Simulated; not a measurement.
Consider TiCo.

```
CELL_PARAMETERS angstrom
2.02413 -2.02413 0.00000
0.00000 2.02413 -2.02413
6.47834 6.47834 6.47834
ATOMIC_POSITIONS crystal
Co 0.00000 0.00000 0.00000
Co 0.66667 0.33333 0.33333
Co 0.33333 0.66667 0.66667
Ti 0.33333 0.66667 0.16667
Ti 0.00000 0.00000 0.50000
Ti 0.66667 0.33333 0.83333
```

Space group R-3m; started from the CuPt (L1_1) prototype, which need not be the ambient phase; computed without spin polarisation.

Method: DFT r2SCAN, scalar-relativistic, plane waves, PAW.

What can the converged valence pseudo-density and electron localisation function tell about the bonding?

Answer. Ti–Co (2.50 Å): ρ is about 0.33 e/Å³ halfway; the ELF is about 0.25 at the midpoint (no localised pair shows between them).

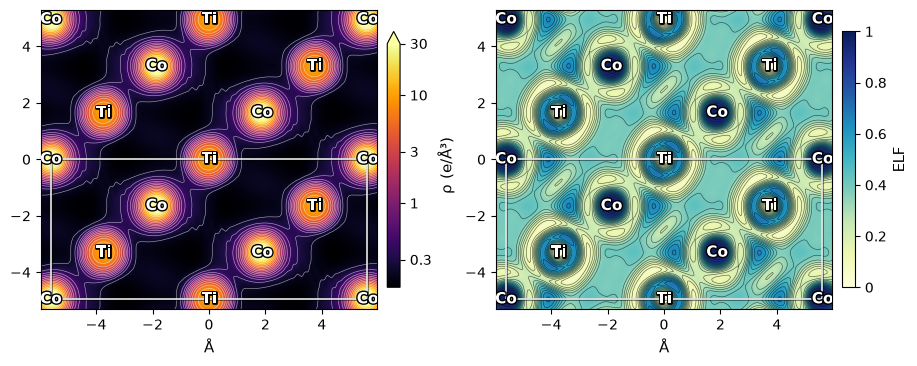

Computed valence pseudo-density and electron localisation function on the (110) plane of the conventional cell, in this order. 

In a PAW calculation such maps are meaningful between the atoms, not at the nuclei.

Time and hardware: the r2SCAN cell relaxation behind this (2 atoms in its input) took 1.7 min of wall time on one thread of Intel Xeon 6975P-C (Granite Rapids), with a peak memory of 0.74 GiB. The host was shared with other jobs. The program was a development build.
